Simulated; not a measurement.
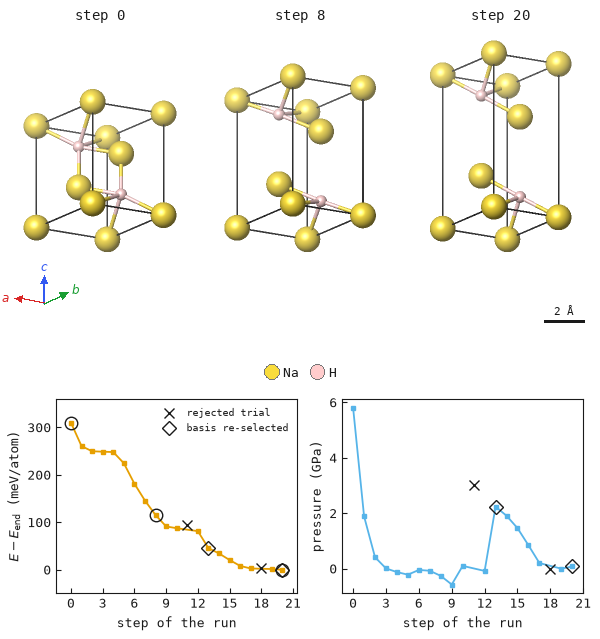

Frames of a relaxation of solid Na₃H₂ (built on the A-type sesquioxide_164 type) (coarse preliminary run), marked on the history of the run. The picture is a ball-and-stick view of the cell of the calculation, seen from a free direction.

Case: anti-A-type sesquioxide type (P-3m1, No. 164).

Theory: DFT PBE, scalar-relativistic, plane waves, PAW. (plane-wave cutoff 420 eV; k-point mesh 6 × 6 × 4; occupations gaussian; smearing width 0.1 eV; no spin polarisation; cell and atoms relaxed; force threshold 0.04 eV/Å; at most 70 steps)

What happens along the run?

Answer. Over 16 accepted moves (20 points after the start) the energy falls by 310 meV per atom. The largest force component goes from 0.26 to 0.0065 eV/Å. Pressure: 5.80 GPa at the start and 0.08 GPa at the end. The line search rejected the trial steps at points 11, 18 of the run, counted from 0. At 2 points the geometry stayed and the basis and grid were re-selected for the new cell (energy shift of 35.8 meV per atom at most each time). The largest moves relative to the cell, 0.78 Å, are those of H atoms. Largest moves by element: H 0.78 Å, Na 0.31 Å. The drawn cell changes as follows: a = b 3.778 → 3.442 Å (−8.9 %), c 5.877 → 8.871 Å (+50.9 %); the volume changes by +25.3 %. Some distances before and after: H–Na 2.351 → 4.640 Å, Na–Na 2.768 → 3.764 Å, Na–Na 3.018 → 3.464 Å, H–Na 2.613 → 2.427 Å. Near contacts open: H–Na (2.35 → 4.64 Å). Bond angles that change, for instance: Na–H–Na 112.3° → 89.0°, H–Na–H 112.3° → 89.0°. The space group stays P-3m1 (No. 164). The run took 70 s on 1 thread of Arm Neoverse N1 (shared host), peak memory 0.34 GiB. Energy changes below include the shifts from bases selected anew. From step 0 to 8: H atoms move most (0.75 Å), volume +22.9 %, energy −195 meV per atom. From step 8 to 20: H atoms move most (0.12 Å), volume +2.0 %, energy −115 meV per atom.
